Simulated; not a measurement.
**Geometry relaxation of TiO2 (part 1 of 2)**

System: TiO2 (Fm-3m, 3 atoms in the cell).
Method: DFT, PBE, PAW with the program's default frozen-core files, scalar-relativistic, no spin polarisation.

The structure was built on a prototype by a generator; it need not be a known phase. Its volume is 0.70 times that of the source entry. It belongs to a series of runs on one base structure; here: fluorite relaxed under pressure, PAW files. Figures and captions count atoms from 1; the log counts them from 0 in places.

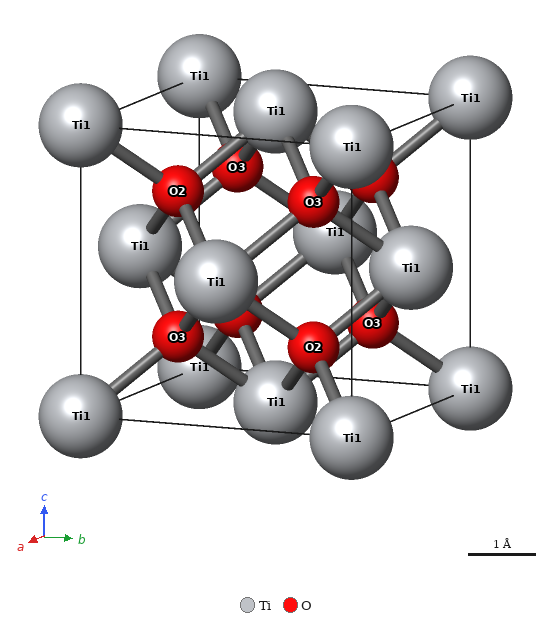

*The input geometry (ball-and-stick view of the cell 4 times as large as that of the calculation, set on its symmetry axes, seen slightly off an axis; atoms are numbered from 1 in the order of the input). An atom can appear more than once, as a periodic image.*

Near neighbours in the periodic cell (some may lie outside the picture): Ti has 8 O at 1.94 Å; O has 4 Ti at 1.94 Å.

Summary

```csv
quantity,value
outcome,converged
space group (tolerance 0.01 Å),Fm-3m (225)
electrons treated,24
free energy,−3634.6337 eV
Fermi energy,19.368 eV
pressure,170.00 GPa
final volume,20.11 Å³
largest force (length of the vector) at the end,under 0.001 eV/Å
final cell,"a = 3.052 Å, b = 3.052 Å, c = 3.052 Å, α = 60.00°, β = 60.00°, γ = 60.00°"
hardware,"2 threads of Intel Xeon @ 2.50GHz (Skylake/Cascade Lake), 189 GiB of memory available, shared host"
wall time,15 s (CPU time 27 s)
peak memory,0.35 GiB
```

Remarks

The cell was relaxed to the target pressure of the input; what is minimised is then the enthalpy E + pV.

The input
```yaml
crystal:
  lattice:
    - [0.0, 2.2362208364, 2.2362208364]
    - [2.2362208364, 0.0, 2.2362208364]
    - [2.2362208364, 2.2362208364, 0.0]
  atoms:
    - { symbol: Ti, position: [0.0, 0.0, 0.0] }
    - { symbol: O, position: [0.25, 0.25, 0.25] }
    - { symbol: O, position: [0.75, 0.75, 0.75] }
kpoints:
  mp_grid: { grid: [12, 12, 12] }
scf:
  occupations: { method: fermi_dirac, width: 0.1 }
hamiltonian:
  xc: pbe
  pseudopotentials: { kind: paw }
output:
  forces: true
  stress: true
  eigenvalues: true
relax:
  f_tol: 0.005
  max_steps: 40
  cell: { p_target: 170.0, stress_tol: 0.085 }
```

Launched with:
```bash
dft run input.yaml --threads 2 --pin off --max-ram 5120MiB --backend cpu --events-out ev --progress --plain --runs-dir out
```

Output
```
Engine: dft, x86_64-unknown-linux-gnu
Pseudopotentials: kind: paw
Pseudopotential: Ti, paw, valence charge 12, recommended cutoff 420 eV (normal), Ti.paw
Pseudopotential: O, paw, valence charge 6, recommended cutoff 420 eV (normal), O.paw
Functional definition: PBE
  parameter kappa = 0.804
  parameter beta = 0.06672455060314922
  exchange = pbe_x(kappa = kappa, mu = beta*pi^2/3)
  correlation = pbe_c(beta = beta)
Crystal: 3 atoms, lattice volume = 22.365 Å³
Basis set: ecut = 420 eV, 411 PW (Γ), exchange–correlation on 48×48×48 points (8 copies of the dense FFT grid, shifted against one another)
Bands: 16, of which v1, the nominal top of the filled ones, is band 12 counted from 1 (11 counted from 0)
Symmetry: 48 space group operations
Space group: Fm-3m (ITA 225), of the structure as read, at distance tolerance 2.8e-5 Å
k-points: 72 of 1728
Non-local potential: Ti, projectors of the file, l = 0: 3, l = 1: 2, l = 2: 3, l = 3: 1
Non-local potential: O, projectors of the file, l = 0: 2, l = 1: 2, l = 2: 1
PAW form: soft (Blöchl's): semilocal exchange-correlation on the pseudo side does not see the compensation charge
PAW one-centre angular grid: Ti, 590 points (default); XC on 64 Gauss nodes
PAW one-centre angular grid: O, 110 points (default); XC on 64 Gauss nodes
Initial density: superposition of atomic densities (neutral atoms: chi_scale 0, normalization atom), corrected by the library's trained network
Initial wavefunctions: pseudopotential atomic-orbital guess
Functional: x = pbe(κ = 0.804, μ = 0.2195149727645171), c = pbe(β = 0.06672455060314922)
SCF iter   1: F=—  HF=-3636.453751 eV  |F-HF|=—  |Δ(HF+E_count)|=         —  Δρ=1.29e-2  dr2=3.46e-2  ethr=1.77e-3  ⟨swp⟩=5.0  Hψ=5177  notcnv=0
preconditioner: auto → none  [insulator: Δε(μ)=1.441 eV  Ē_g=18.761 eV  σ=0.100 eV  W_gap=1.00  n_scr=8 (ndim 8)  ℏωp=36.8 eV  f_vac=0.010  D(μ)=0.00/eV (n_scr^D=0)  ε∞_Penn≈4.9]
SCF iter   2: F=—  HF=-3636.448848 eV  |F-HF|=—  |Δ(HF+E_count)|=   4.90e-3  Δρ=4.53e-3  dr2=3.64e-3  ethr=1.44e-4  ⟨swp⟩=1.7  Hψ=1791  notcnv=0
SCF iter   3: F=—  HF=-3636.448775 eV  |F-HF|=—  |Δ(HF+E_count)|=   7.23e-5  Δρ=9.22e-4  dr2=6.15e-5  ethr=1.52e-5  ⟨swp⟩=2.3  Hψ=1487  notcnv=0
SCF iter   4: F=—  HF=-3636.448744 eV  |F-HF|=—  |Δ(HF+E_count)|=   3.14e-5  Δρ=1.41e-4  dr2=1.21e-6  ethr=2.56e-7  ⟨swp⟩=2.6  Hψ=1936  notcnv=0
iter 5 did not close the SCF: its close was put off for the readings that it lacked (scf_convergence_deferred on its scf_iter line)
SCF iter   5: F=-3636.448745 eV  HF=-3636.448745 eV  |F-HF|=7.95e-9  |Δ(HF+E_count)|=   9.02e-7  Δρ=1.26e-5  dr2=8.12e-9  ethr=5.04e-9  ⟨swp⟩=2.7  Hψ=2070  notcnv=0
SCF iter   6: F=-3636.448745 eV  HF=-3636.448745 eV  |F-HF|=1.78e-10  |Δ(HF+E_count)|=   9.58e-9  Δρ=1.34e-6  dr2=2.66e-10  ethr=3.38e-11  ⟨swp⟩=2.0  Hψ=3626  notcnv=0
SCF 1 converged in 6 iterations: F = -3636.448745 eV  dr2 = 2.66e-10
  greatest PAW one-centre occupation: 0.999 electrons in one spin orbital (limit 2), on the Ti atom at site 0 (counted from 0), in its partial waves of l = 0
relax step   1: F+E_penalty+E_count = -3636.44874481 eV  Δ(F+E_penalty+E_count) = +0.000e0 eV  max|allowed force component| = 3.084e-17 eV/Å  Δτ_max = 0.0000 Å  P = +93.438 GPa  Ω = 22.365 Å³  (6 SCF iters, dr2 threshold 1.00e-7 eV, accepted)
Crystal: 3 atoms, lattice volume = 20.074 Å³
Basis set: ecut = 420 eV, 387 PW (Γ), exchange–correlation on 48×48×48 points (8 copies of the dense FFT grid, shifted against one another)
Initial density: handed on by an earlier stage of this run
Initial wavefunctions: those handed on with the density
iter 1 solved again at ethr=7.39e-4 eV; its pass at ethr=3.10e-3 eV (dr2=1.77e-1 eV) is discarded
SCF iter   1: F=—  HF=-3634.651294 eV  |F-HF|=—  |Δ(HF+E_count)|=         —  Δρ=3.51e-2  dr2=1.78e-1  ethr=7.39e-4  ⟨swp⟩=1.0  Hψ=8423  notcnv=0
preconditioner: auto → none  [insulator: Δε(μ)=1.599 eV  Ē_g=19.626 eV  σ=0.100 eV  W_gap=1.00  n_scr=8 (ndim 8)  ℏωp=38.9 eV  f_vac=0.000  D(μ)=0.00/eV (n_scr^D=0)  ε∞_Penn≈4.9]
SCF iter   2: F=—  HF=-3634.604938 eV  |F-HF|=—  |Δ(HF+E_count)|=   4.64e-2  Δρ=6.12e-3  dr2=6.76e-3  ethr=7.39e-4  ⟨swp⟩=2.0  Hψ=1930  notcnv=0
SCF iter   3: F=—  HF=-3634.604992 eV  |F-HF|=—  |Δ(HF+E_count)|=   5.42e-5  Δρ=1.89e-3  dr2=3.62e-4  ethr=2.81e-5  ⟨swp⟩=2.6  Hψ=1754  notcnv=0
SCF iter   4: F=—  HF=-3634.605198 eV  |F-HF|=—  |Δ(HF+E_count)|=   2.06e-4  Δρ=1.12e-4  dr2=8.35e-7  ethr=1.51e-6  ⟨swp⟩=2.6  Hψ=1896  notcnv=0
SCF iter   5: F=—  HF=-3634.605088 eV  |F-HF|=—  |Δ(HF+E_count)|=   1.10e-4  Δρ=1.38e-5  dr2=1.24e-8  ethr=1.25e-9  ⟨swp⟩=3.1  Hψ=4906  notcnv=0
SCF iter   6: F=-3634.605088 eV  HF=-3634.605088 eV  |F-HF|=6.79e-10  |Δ(HF+E_count)|=   2.25e-8  Δρ=2.41e-6  dr2=3.07e-10  ethr=5.16e-11  ⟨swp⟩=1.7  Hψ=3565  notcnv=0
SCF 2 converged in 6 iterations: F = -3634.605088 eV  dr2 = 3.07e-10
relax step   2: F+E_penalty+E_count = -3634.60508766 eV  Δ(F+E_penalty+E_count) = +1.844e0 eV  max|allowed force component| = 1.388e-16 eV/Å  Δτ_max = 0.0000 Å  P = +172.212 GPa  Ω = 20.074 Å³  energy of the carried Pulay correction = +1.357e-2 eV  (6 SCF iters, dr2 threshold 3.00e-7 eV, accepted)
Crystal: 3 atoms, lattice volume = 20.132 Å³
iter 1 solved again at ethr=7.02e-7 eV; its pass at ethr=3.10e-3 eV (dr2=1.68e-4 eV) is discarded
SCF iter   1: F=—  HF=-3634.666647 eV  |F-HF|=—  |Δ(HF+E_count)|=         —  Δρ=1.01e-3  dr2=1.47e-4  ethr=7.02e-7  ⟨swp⟩=1.1  Hψ=6405  notcnv=0
preconditioner: auto → none  [insulator: Δε(μ)=1.266 eV  Ē_g=19.500 eV  σ=0.100 eV  W_gap=1.00  n_scr=8 (ndim 8)  ℏωp=38.8 eV  f_vac=0.006  D(μ)=0.00/eV (n_scr^D=0)  ε∞_Penn≈5.0]
SCF iter   2: F=—  HF=-3634.666504 eV  |F-HF|=—  |Δ(HF+E_count)|=   1.43e-4  Δρ=1.95e-4  dr2=6.93e-6  ethr=6.13e-7  ⟨swp⟩=2.0  Hψ=1619  notcnv=0
SCF iter   3: F=—  HF=-3634.666504 eV  |F-HF|=—  |Δ(HF+E_count)|=   3.02e-7  Δρ=5.32e-5  dr2=3.05e-7  ethr=2.89e-8  ⟨swp⟩=2.5  Hψ=1628  notcnv=0
iter 4 did not close the SCF: its close was put off for the readings that it lacked (scf_convergence_deferred on its scf_iter line)
SCF iter   4: F=-3634.666504 eV  HF=-3634.666504 eV  |F-HF|=1.54e-9  |Δ(HF+E_count)|=   1.53e-7  Δρ=5.07e-6  dr2=1.58e-9  ethr=1.27e-9  ⟨swp⟩=2.4  Hψ=1749  notcnv=0
iter 5 did not close the SCF: its close was put off for the readings that it lacked (scf_convergence_deferred on its scf_iter line)
SCF iter   5: F=-3634.666504 eV  HF=-3634.666504 eV  |F-HF|=1.23e-11  |Δ(HF+E_count)|=   1.79e-9  Δρ=4.12e-7  dr2=9.90e-12  ethr=6.59e-12  ⟨swp⟩=2.1  Hψ=1910  notcnv=0
SCF iter   6: F=-3634.666504 eV  HF=-3634.666504 eV  |F-HF|=4.55e-13  |Δ(HF+E_count)|=  1.68e-11  Δρ=3.51e-8  dr2=1.74e-13  ethr=1.00e-12  ⟨swp⟩=1.0  Hψ=2592  notcnv=0
SCF 3 converged in 6 iterations: F = -3634.666504 eV  dr2 = 1.74e-13
relax step   3: F+E_penalty+E_count = -3634.66650372 eV  Δ(F+E_penalty+E_count) = -6.142e-2 eV  max|allowed force component| = 1.203e-16 eV/Å  Δτ_max = 0.0000 Å  P = +169.747 GPa  Ω = 20.132 Å³  energy of the carried Pulay correction = +1.320e-2 eV  (6 SCF iters, dr2 threshold 3.00e-7 eV, accepted)
Crystal: 3 atoms, lattice volume = 20.126 Å³
iter 1 solved again at ethr=7.65e-9 eV; its pass at ethr=3.10e-3 eV (dr2=1.83e-6 eV) is discarded
SCF iter   1: F=—  HF=-3634.660320 eV  |F-HF|=—  |Δ(HF+E_count)|=         —  Δρ=1.07e-4  dr2=1.62e-6  ethr=7.65e-9  ⟨swp⟩=1.1  Hψ=6360  notcnv=0
preconditioner: auto → none  [insulator: Δε(μ)=1.276 eV  Ē_g=19.505 eV  σ=0.100 eV  W_gap=1.00  n_scr=8 (ndim 8)  ℏωp=38.8 eV  f_vac=0.006  D(μ)=0.00/eV (n_scr^D=0)  ε∞_Penn≈5.0]
SCF iter   2: F=—  HF=-3634.660215 eV  |F-HF|=—  |Δ(HF+E_count)|=   1.06e-4  Δρ=1.89e-5  dr2=6.45e-8  ethr=6.69e-10  ⟨swp⟩=3.1  Hψ=4717  notcnv=0
iter 3 did not close the SCF: its close was put off for the readings that it lacked (scf_convergence_deferred on its scf_iter line)
SCF iter   3: F=-3634.660215 eV  HF=-3634.660215 eV  |F-HF|=6.62e-10  |Δ(HF+E_count)|=  2.67e-10  Δρ=5.90e-6  dr2=3.73e-9  ethr=2.69e-10  ⟨swp⟩=2.7  Hψ=1681  notcnv=0
iter 4 did not close the SCF: its close was put off for the readings that it lacked (scf_convergence_deferred on its scf_iter line)
SCF iter   4: F=-3634.660215 eV  HF=-3634.660215 eV  |F-HF|=1.27e-11  |Δ(HF+E_count)|=   1.84e-9  Δρ=4.61e-7  dr2=1.33e-11  ethr=1.55e-11  ⟨swp⟩=2.6  Hψ=1886  notcnv=0
iter 5 did not close the SCF: its close was put off for the readings that it lacked (scf_convergence_deferred on its scf_iter line)
SCF iter   5: F=-3634.660215 eV  HF=-3634.660215 eV  |F-HF|=4.55e-13  |Δ(HF+E_count)|=  1.73e-11  Δρ=5.07e-8  dr2=1.17e-13  ethr=1.00e-12  ⟨swp⟩=1.0  Hψ=1153  notcnv=0
iter 6 did not close the SCF: its close was put off for the readings that it lacked (scf_convergence_deferred on its scf_iter line)
SCF iter   6: F=-3634.660215 eV  HF=-3634.660215 eV  |F-HF|=0.00e0  |Δ(HF+E_count)|=    0.00e0  Δρ=9.17e-9  dr2=9.12e-15  ethr=1.00e-12  ⟨swp⟩=1.0  Hψ=1152  notcnv=0
SCF iter   7: F=-3634.660215 eV  HF=-3634.660215 eV  |F-HF|=0.00e0  |Δ(HF+E_count)|=    0.00e0  Δρ=2.49e-9  dr2=1.14e-15  ethr=1.00e-12  ⟨swp⟩=1.0  Hψ=2592  notcnv=0
SCF 4 converged in 7 iterations: F = -3634.660215 eV  dr2 = 1.14e-15
relax step   4: F+E_penalty+E_count = -3634.66021463 eV  Δ(F+E_penalty+E_count) = +6.289e-3 eV  max|allowed force component| = 1.172e-16 eV/Å  Δτ_max = 0.0000 Å  P = +169.999 GPa  Ω = 20.126 Å³  energy of the carried Pulay correction = +1.324e-2 eV  (7 SCF iters, dr2 threshold 1.61e-7 eV, accepted)
Initial wavefunctions: pseudopotential atomic-orbital guess (no wavefunctions were taken with the density)
iter 1 solved again at ethr=9.27e-8 eV; its pass at ethr=3.10e-3 eV (dr2=2.23e-5 eV) is discarded
SCF iter   1: F=—  HF=-3634.652994 eV  |F-HF|=—  |Δ(HF+E_count)|=         —  Δρ=7.26e-4  dr2=1.41e-5  ethr=9.27e-8  ⟨swp⟩=2.8  Hψ=8041  notcnv=0
preconditioner: auto → none  [insulator: Δε(μ)=1.275 eV  Ē_g=19.505 eV  σ=0.100 eV  W_gap=1.00  n_scr=8 (ndim 8)  ℏωp=38.8 eV  f_vac=0.006  D(μ)=0.00/eV (n_scr^D=0)  ε∞_Penn≈5.0]
SCF iter   2: F=—  HF=-3634.652902 eV  |F-HF|=—  |Δ(HF+E_count)|=   9.22e-5  Δρ=3.33e-4  dr2=2.58e-6  ethr=5.86e-8  ⟨swp⟩=2.0  Hψ=1629  notcnv=0
SCF iter   3: F=—  HF=-3634.652904 eV  |F-HF|=—  |Δ(HF+E_count)|=   1.83e-6  Δρ=5.16e-5  dr2=6.07e-8  ethr=1.07e-8  ⟨swp⟩=2.1  Hψ=1755  notcnv=0
SCF iter   4: F=—  HF=-3634.652904 eV  |F-HF|=—  |Δ(HF+E_count)|=   1.80e-7  Δρ=4.78e-6  dr2=1.07e-9  ethr=2.53e-10  ⟨swp⟩=2.0  Hψ=1728  notcnv=0
iter 5 did not close the SCF: its close was put off for the readings that it lacked (scf_convergence_deferred on its scf_iter line)
SCF iter   5: F=-3634.652904 eV  HF=-3634.652904 eV  |F-HF|=3.64e-11  |Δ(HF+E_count)|=   1.96e-9  Δρ=8.15e-7  dr2=5.59e-11  ethr=4.45e-12  ⟨swp⟩=2.5  Hψ=1933  notcnv=0
SCF iter   6: F=-3634.652904 eV  HF=-3634.652904 eV  |F-HF|=4.55e-13  |Δ(HF+E_count)|=  5.41e-11  Δρ=2.75e-8  dr2=4.24e-14  ethr=1.00e-12  ⟨swp⟩=3.0  Hψ=3964  notcnv=0
SCF 5 converged in 6 iterations: F = -3634.652904 eV  dr2 = 4.24e-14
relax step   5: F+E_penalty+E_count = -3634.65290386 eV  Δ(F+E_penalty+E_count) = +7.311e-3 eV  max|allowed force component| = 4.009e-17 eV/Å  Δτ_max = 0.0000 Å  P = +169.231 GPa  Ω = 20.126 Å³  stress off target by 7.69e-1 GPa  SCF on the basis re-selected at this cell (its energy is not comparable with the rows above)  (6 SCF iters)
basis re-selected at this cell: Δ(F+E_penalty+E_count) = +7.311e-3 eV, ΔP = -0.769 GPa vs the last step (what re-selecting the basis moved, of the pressure what is left beyond the Pulay correction that the steps carried, after the strain that the cell walked since its last selection, with what the two solves' SCF thresholds leave and, on support functions, any second-order correction that the steps lacked; it is no measure of the basis error at this ecutwfc). This SCF's stress stands 7.69e-1 GPa from its target on what of the cell is left free (relax.cell.stress_tol is 8.50e-2 GPa) and its largest allowed force component is 4.01e-17 eV/Å (relax.f_tol is 5.00e-3 eV/Å): not within both, so this SCF does not close the relaxation
Crystal: 3 atoms, lattice volume = 20.108 Å³
iter 1 solved again at ethr=6.96e-8 eV; its pass at ethr=3.10e-3 eV (dr2=1.67e-5 eV) is discarded
```
